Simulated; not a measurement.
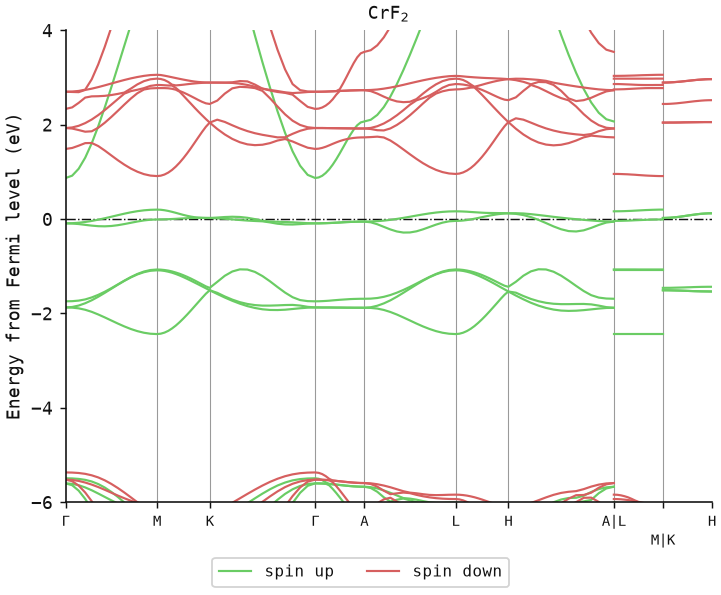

Band structure. Energies are counted from the Fermi level.

System: CdI2-type CrF$_{2}$, space group P-3m1, 3 atoms in the cell.

```
Cr F
1.0
     3.03648    0.00000    0.00000
    -1.51824    2.62967    0.00000
     0.00000    0.00000    4.89848
Cr F
1 2
Cartesian
  0.0000 0.0000 0.0000
  0.0000 1.7531 1.2344
  1.5182 0.8766 3.6641
```

Level of theory: revPBE, built-in PAW, collinear spin, ferromagnetic start, no spin-orbit coupling, 7×7×5 k mesh, 420 eV cutoff, Fermi-Dirac smearing of 0.05 eV.

> Metal or insulator? Look at both spins.

A half-metal: spin-up bands cross the Fermi level, while the spin-down bands leave a gap of 6.28 eV along the path around it. The cell's moment is 4.0 μB, a whole number as a half-metal requires.

> Which levels at H lie nearest to the Fermi level?

At H the nearest levels lie 1.44 eV below and 0.12 eV above the Fermi level.

The run ends ferromagnetic, with 4.00 μB a cell. A cell with one magnetic atom can't hold antiferromagnetic order, which such compounds often take. Semilocal functionals often make such compounds metallic where correlation or magnetic order opens a gap, which also shifts bond lengths. The PAW data sets were made with another functional. The cell is at 4 GPa in this functional. Most measured crystals of this composition in the Crystallography Open Database have another space group (No. 14). The cell was built from a pattern and not relaxed, so its bond lengths can be off.

Cost: the revPBE band structure behind this (3 atoms in its input) took 5 s of wall time on 2 threads of Arm Neoverse V2, with a peak memory of 0.34 GiB. The command was `dft run input.yaml --threads 2 --pin off --max-ram 5632MiB --backend cpu --events-out ev --progress --plain --runs-dir out`. The host was shared, so the time is rough. The program was a development build.
